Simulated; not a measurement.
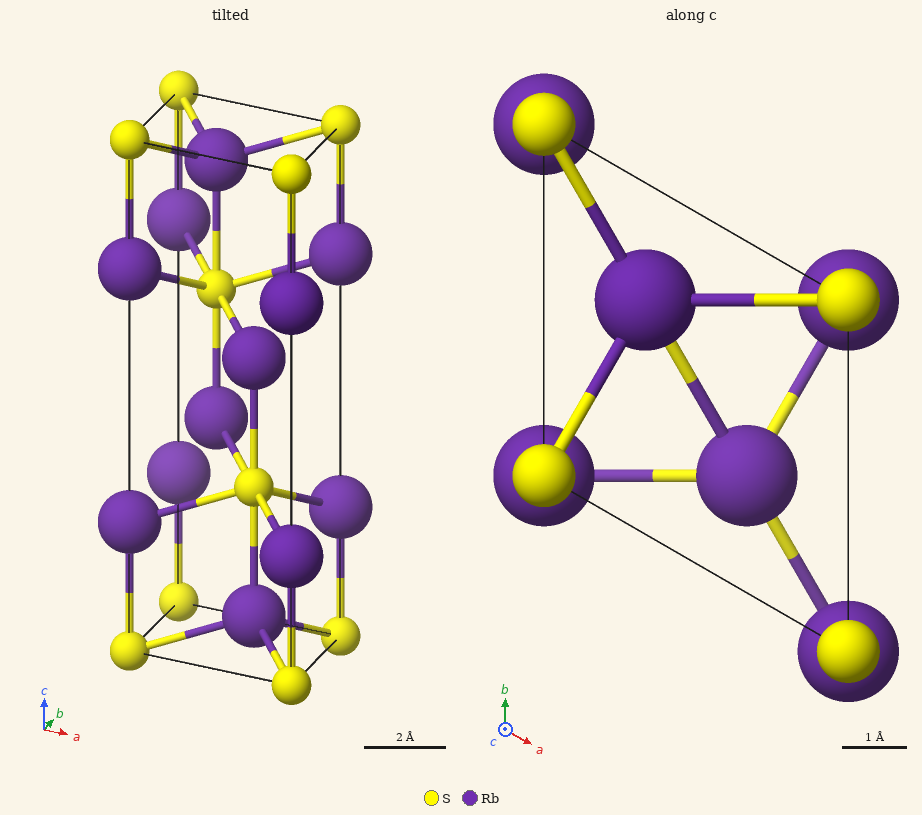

Ball-and-stick representation of a periodic structure, projected slightly off an axis and along the c axis. The wireframe shows the conventional unit cell.

Rb₂S, space group R-3m (No. 166), a = 5.493 Å, b = 5.493 Å, c = 13.062 Å, α = 90.00°, β = 90.00°, γ = 120.00°. Origin of the cell: a structure type filled with these elements by a generator (whether the compound takes this form wasn't checked). The cell was then strained or its atoms displaced on purpose. A calculation with the program used it as input.

This one geometry was computed with an electronic-structure code (DFT, plane waves, PAW) at three levels of theory: PBE, r2SCAN and HSE06. It was relaxed with r2SCAN and then strained.

### How does the band gap change with the level of theory?

PBE: a gap of 2.07 eV, indirect; r2SCAN: a gap of 2.41 eV, indirect; HSE06: a gap of 2.98 eV, indirect.

### Collect the results in a table.

| level | cutoff (eV) | k-mesh of the run's cell | gap (eV) | pressure (GPa) |
| --- | --- | --- | --- | --- |
| PBE | 420 | 6×6×6 | 2.07 | 1.0 |
| r2SCAN | 500 | 6×6×6 | 2.41 | 0.6 |
| HSE06 | 420 | 4×4×4 | 2.98 | 0.6 |

Gaps are taken on the k-mesh, the band path or extra points of each run.

Wall times with 3 atoms in the input: PBE single point, 4.3 s; r2SCAN single point, 8.8 s; HSE06 single point, 94 s. They ran on 4 threads (processor not recorded). Launch command: `dft run input.yaml --threads 4 --pin off --max-ram 3686MiB --backend cpu --events-out ev --progress --plain --runs-dir out`. This isn't a like-for-like benchmark. The program was a development build.
